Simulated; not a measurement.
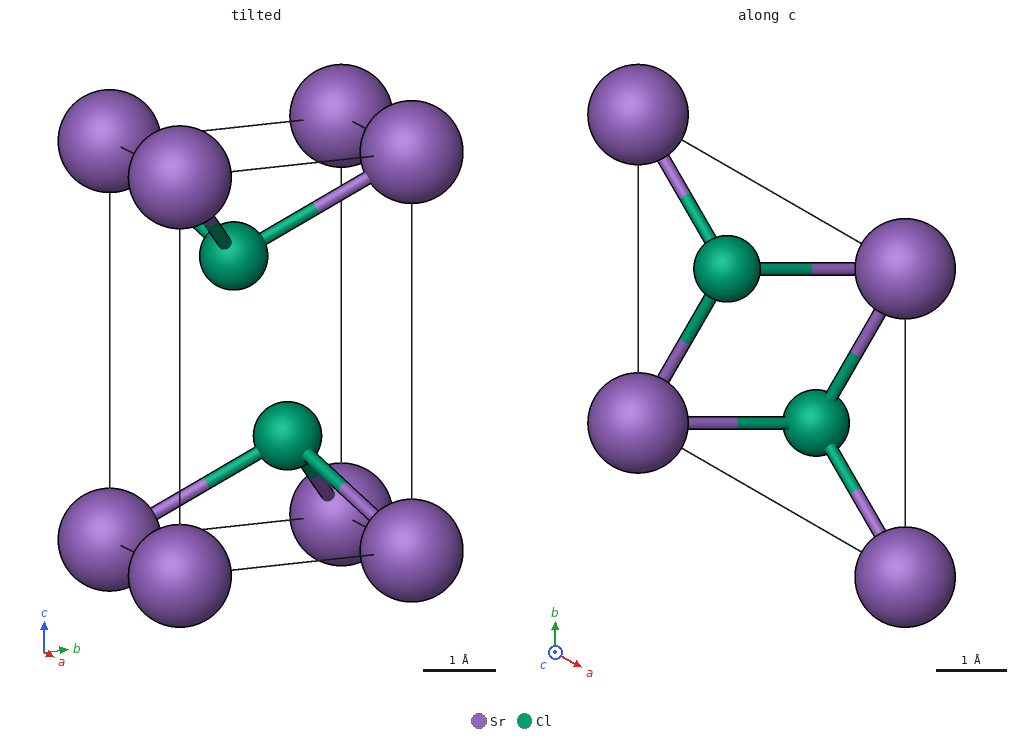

Ball-and-stick representation of a periodic structure, projected slightly off an axis and along the c axis. The conventional unit cell is drawn as a box.

SrCl2, cadmium iodide (CdI₂, 1T) type, space group P-3m1 (No. 164), a = 4.407 Å, b = 4.407 Å, c = 5.596 Å, α = 90.00°, β = 90.00°, γ = 120.00°. It goes back to a structure type filled with these elements by a generator (whether the compound takes this form wasn't checked). Earlier steps of the study may have refined or changed the cell and positions. An electronic-structure calculation with the program was run on it.

This one geometry was computed with an electronic-structure code (DFT, plane waves, PAW) at three levels of theory: PBE, r2SCAN and HSE06.

> How does the band gap change with the level of theory?

PBE: a gap of 5.16 eV, direct; r2SCAN: a gap of 5.79 eV, direct; HSE06: a gap of 6.46 eV, direct.

> Collect the results in a table.

| level | cutoff (eV) | k-mesh of the run's cell | gap (eV) | pressure (GPa) |
| --- | --- | --- | --- | --- |
| PBE | 420 | 6×6×4 | 5.16 | 1.2 |
| r2SCAN | 500 | 6×6×4 | 5.79 | 0.6 |
| HSE06 | 420 | 6×6×2 | 6.46 | 0.8 |

Gaps are taken on the k-mesh, the band path or extra points of each run.

Wall times with 3 atoms in the input: PBE single point, 1.9 s; r2SCAN single point, 4.7 s; HSE06 single point, 20 s. They ran on 4 threads of Arm Neoverse N1. Launch command: `dft run input.yaml --threads 4 --pin off --max-ram 3686MiB --backend cpu --events-out ev --progress --plain --runs-dir out`. This isn't a like-for-like benchmark. The hosts were shared with other jobs. The program was a development build.
